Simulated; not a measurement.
Cell and atoms:

```cif
data_structure
_symmetry_space_group_name_H-M 'F m m m'
_symmetry_Int_Tables_number 69
_cell_length_a 5.5342
_cell_length_b 5.6460
_cell_length_c 6.5712
_cell_angle_alpha 90.000
_cell_angle_beta 90.000
_cell_angle_gamma 90.000
_cell_volume 205.33
loop_
_atom_site_label
_atom_site_type_symbol
_atom_site_symmetry_multiplicity
_atom_site_Wyckoff_symbol
_atom_site_fract_x
_atom_site_fract_y
_atom_site_fract_z
_atom_site_occupancy
La1 La 4 a 0.00000 0.00000 0.00000 1
C1 C 8 i 0.00000 0.00000 0.40145 1
```

Question: Before looking at a picture, describe the arrangement of atoms.

Answer: The solid is LaC2. It is face-centred orthorhombic, space group Fmmm (No. 69). The cell comprises 4 formula units: 4 La, 8 C. La bonds to ten C at 2.64 to 2.90 Å. Each C has five La and one C (2.64 to 2.90 Å to La, 1.30 Å to C). The bonds build a three-dimensional framework.

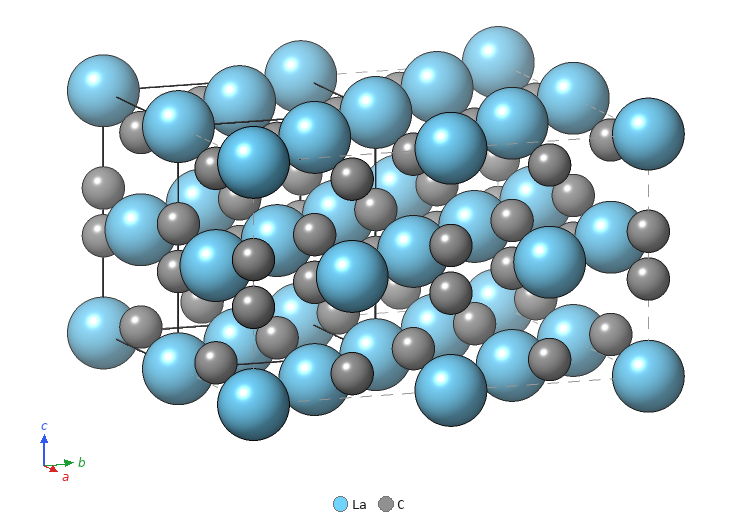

Spheres-only representation of a periodic structure, projected slightly off an axis. The structure is repeated 2×2×1 times; solid lines mark one conventional unit cell. Colours: lanthanum blue, carbon grey.

The model was built from a structure type known for this compound. The cell was then strained or its atoms displaced on purpose. A calculation with the program used it as input.

Run time: a run of the PBE single point behind this (3 atoms in its input) took 6.8 s of wall time on 2 threads of Intel Xeon Platinum 8175M (Skylake/Cascade Lake), with a peak memory of 0.53 GiB. The command was `dft run input.yaml --threads 2 --pin off --max-ram 3072MiB --backend cpu --events-out ev --progress --plain --runs-dir out`. The host was shared, and the program was a development build.
